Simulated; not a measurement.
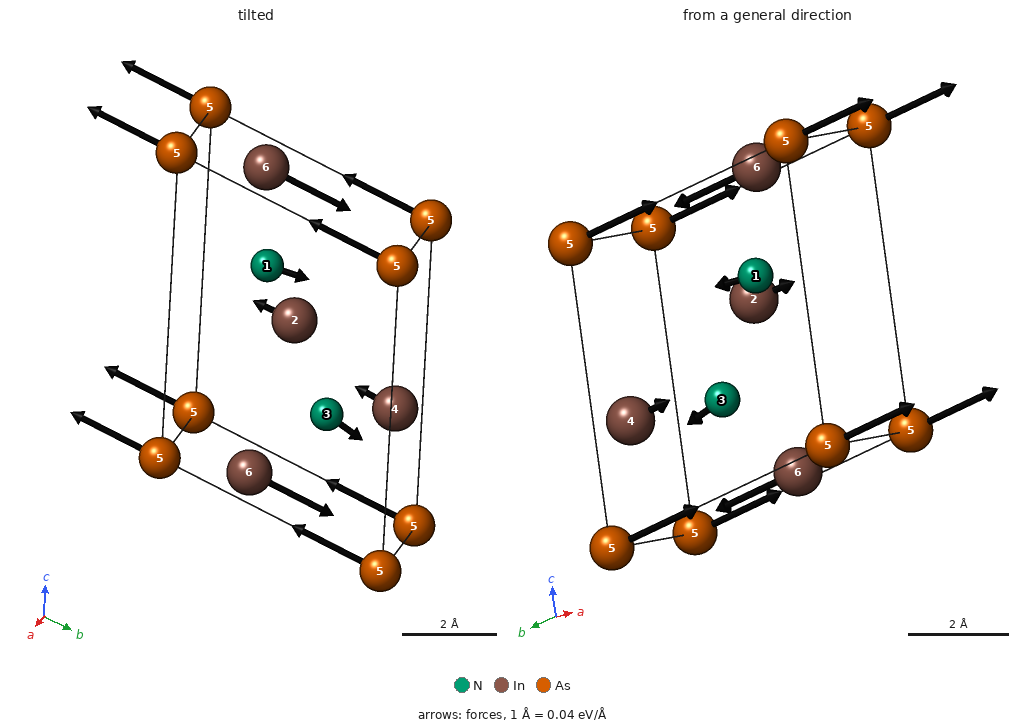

Structure drawing (spheres-only), viewed slightly off an axis and from a general direction. The cell (the run's own, in a reduced setting) is outlined; an atom on or near a face, edge or corner is repeated at each equivalent position. The arrows are the computed forces on the atoms.

System: In3AsN2. Level of theory and settings: DFT, PBE, plane waves, PAW, plane-wave cutoff 420 eV, k-points about 0.26 Å⁻¹ apart, Fermi-Dirac smearing of 0.02 eV, no spin polarisation.

Q: Judging by the arrows, is the geometry relaxed?

A: No. The atoms still feel forces of up to about 0.07 eV/Å, above a usual threshold of 0.01 to 0.03 eV/Å.

Q: Give the mean magnitude of the force by element.

A: Mean magnitudes: about In 0.036 eV/Å, As 0.07 eV/Å, N 0.025 eV/Å.

The structure comes from a structure type filled with these elements by a generator (whether the compound takes this form wasn't checked). Earlier steps of the study, as a rule a relaxation of our own, may have changed the cell and positions, so they can lie some per cent off the listed ones. It went into a calculation with the program.

Run time: the PBE band structure behind this (6 atoms in its input) took 16 s of wall time on 4 threads of Arm Neoverse V2, with a peak memory of 0.6 GiB. Launch command: `dft run input.yaml --threads 4 --pin off --max-ram 6451MiB --backend cpu --events-out ev --progress --plain --runs-dir out`. The host was shared with other jobs. The program was a development build.
